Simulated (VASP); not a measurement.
# Energy of CaTiO3 along a strain of the cell

System: CaTiO3 (P4/mmm, 5 atoms in the cell).
Method: DFT, r2SCAN, plane waves, PAW (VASP 6.6.1).

The 5 runs differ only in the geometry, by a strain of the cell at fixed fractional positions. Against run 3, the strain is εzz = η. The structure was built on a prototype by a generator; it need not be a known phase. The geometry comes from this level: r2SCAN (a point of a series of strains).

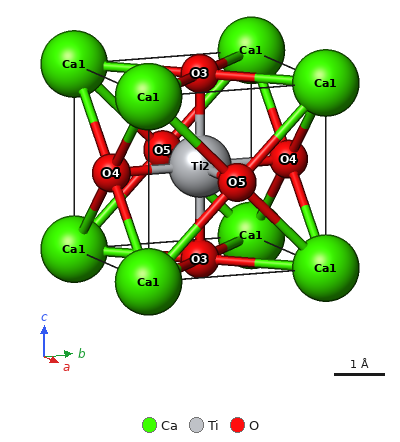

Figure 1. The structure of run 3 (ball-and-stick view of the cell of the calculation, seen slightly off an axis; atoms are numbered from 1 in the order of the input). An atom can appear more than once, as a periodic image.

## INCAR of run 3
```
ENCUT = 520.000000
SIGMA = 0.010000
EDIFF = 1.00e-07
ALGO = Normal
METAGGA = R2SCAN
PREC = Accurate
IBRION = -1
ISIF = 2
ISMEAR = 0
NBANDS = 28
NELM = 120
NSW = 0
LASPH = .TRUE.
LCHARG = .FALSE.
LWAVE = .FALSE.
LREAL = .FALSE.
```

## KPOINTS of run 3
```
KPOINTS created by Atomic Simulation Environment
0
Gamma
6 6 6
0 0 0
```

## KPOINTS_OPT of run 3
```
special points
4
Reciprocal
0.0000000000 0.0000000000 0.0000000000 1
0.0000000000 0.5000000000 0.0000000000 1
0.5000000000 0.5000000000 0.0000000000 1
0.5000000000 0.5000000000 0.5000000000 1
```

## POSCAR of run 3
```
Ca Ti O
 1.0000000000000000
     3.8520182937000000    0.0000000000000000    0.0000000000000000
     0.0000000000000000    3.8520182937000000    0.0000000000000000
     0.0000000000000000    0.0000000000000000    3.7749779278000002
 Ca  Ti  O
   1   1   3
Cartesian
  0.0000000000000000  0.0000000000000000  0.0000000000000000
  1.9260091468500000  1.9260091468500000  1.8874889639000001
  1.9260091468500000  1.9260091468500000  0.0000000000000000
  1.9260091468500000  0.0000000000000000  1.8874889639000001
  0.0000000000000000  1.9260091468500000  1.8874889639000001
```

Command:
```bash
mpirun -np 1 vasp_std
```

Run 4 differs from it as follows:
```diff
-     3.8520182937000000    0.0000000000000000    0.0000000000000000
-     0.0000000000000000    3.8520182937000000    0.0000000000000000
-     0.0000000000000000    0.0000000000000000    3.7749779278000002
+     3.8520182937086798   -0.0000000000000000   -0.0000000000000000
+    -0.0000000000000000    3.8520182937086798   -0.0000000000000000
+    -0.0000000000000000   -0.0000000000000000    3.8520182937086798
-  0.0000000000000000  0.0000000000000000  0.0000000000000000
-  1.9260091468500000  1.9260091468500000  1.8874889639000001
-  1.9260091468500000  1.9260091468500000  0.0000000000000000
-  1.9260091468500000  0.0000000000000000  1.8874889639000001
-  0.0000000000000000  1.9260091468500000  1.8874889639000001
+  0.0000000000000000 -0.0000000000000000 -0.0000000000000000
+  1.9260091468543399  1.9260091468543399  1.9260091468543399
+  1.9260091468543399  1.9260091468543399 -0.0000000000000000
+  1.9260091468543399 -0.0000000000000000  1.9260091468543399
+ -0.0000000000000000  1.9260091468543399  1.9260091468543399
```

## Results, with one run withheld

```tsv
run	strain parameter η (%)	free energy per atom, from the lowest run given (meV)	pressure (GPa)
1	−2.0408	28.10	10.35
2	−1.0204	15.75	7.71
3	0.0000	7.13	5.27
4	2.0408	?	?
5	3.0612	0.00	−0.95
```

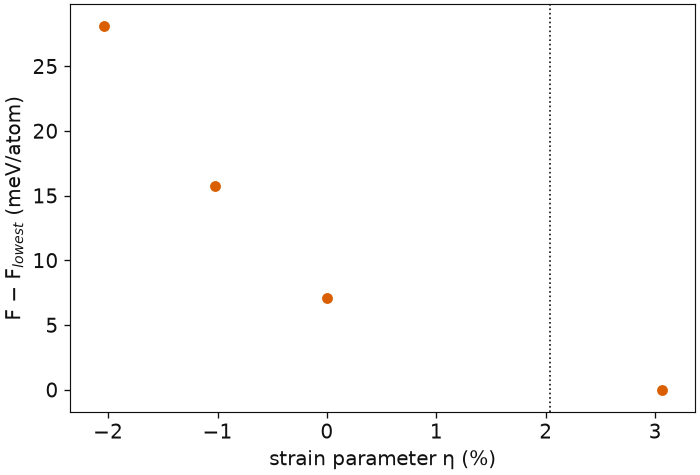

Figure 2. Free energy per atom of the runs given; the dotted line marks run 4.

What should run 4 give?

A quadratic polynomial in the coordinate, fitted to the 4 runs given, misses them by at most 0.15 meV per atom. With x = η − 0.0000, it reads F = 7.0292 − 7.0943 x + 1.5684 x² (meV per atom). At run 4 it gives −0.92 meV per atom, and the run itself gives −0.44. The fit has its minimum at η = 2.2616 %.

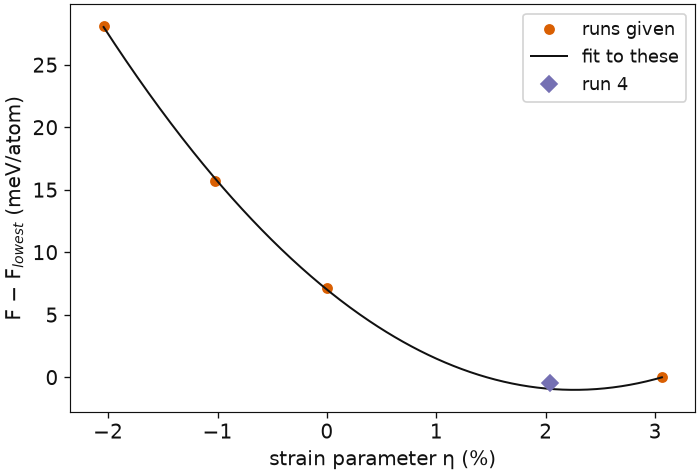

Figure 3. The fit and the withheld run.

## OSZICAR and lines of OUTCAR (run 4)
```
N       E                     dE             d eps       ncg     rms          rms(c)
DAV:   1     0.475285032014E+03    0.47529E+03   -0.21329E+04  1120   0.165E+03
DAV:   2    -0.153223889888E+02   -0.49061E+03   -0.47277E+03  1224   0.482E+02
DAV:   3    -0.728146732838E+02   -0.57492E+02   -0.56562E+02  1648   0.155E+02
DAV:   4    -0.758562013090E+02   -0.30415E+01   -0.30346E+01  1632   0.325E+01
DAV:   5    -0.759486079997E+02   -0.92407E-01   -0.92357E-01  1604   0.527E+00    0.252E+01
DAV:   6    -0.542204757169E+02    0.21728E+02   -0.37140E+01  1600   0.703E+01    0.660E+00
DAV:   7    -0.548350891221E+02   -0.61461E+00   -0.39797E+00  1404   0.116E+01    0.517E+00
[...]
       N       E                     dE             ncg
DAV:   1     0.134046554176E+04   -0.40608E+04      224
DAV:   2    -0.525033262403E+03   -0.18655E+04      232
DAV:   3    -0.770707561661E+03   -0.24567E+03      336
DAV:   4    -0.785371250291E+03   -0.14664E+02      304
DAV:   5    -0.785890210339E+03   -0.51896E+00      332
DAV:   6    -0.785900178941E+03   -0.99686E-02      328
DAV:   7    -0.785900310820E+03   -0.13188E-03      304
DAV:   8    -0.785900313416E+03   -0.25953E-05      328
DAV:   9    -0.785900313438E+03   -0.22236E-07      220
[... from OUTCAR:]
   NELECT =      40.0000    total number of electrons
 E-fermi :   4.3032
  free  energy   TOTEN  =       -54.9031826956 eV
  energy  without entropy=      -54.9031826956  energy(sigma->0) =      -54.90318270
```

Time and hardware: 5 timed runs behind this (r2SCAN single point; inputs of 5 atoms) took 1.8 to 3.9 min of wall time each (median 3.5 min), on one MPI rank of Intel Xeon Platinum 8488C. The hosts were shared, so the times are rough.
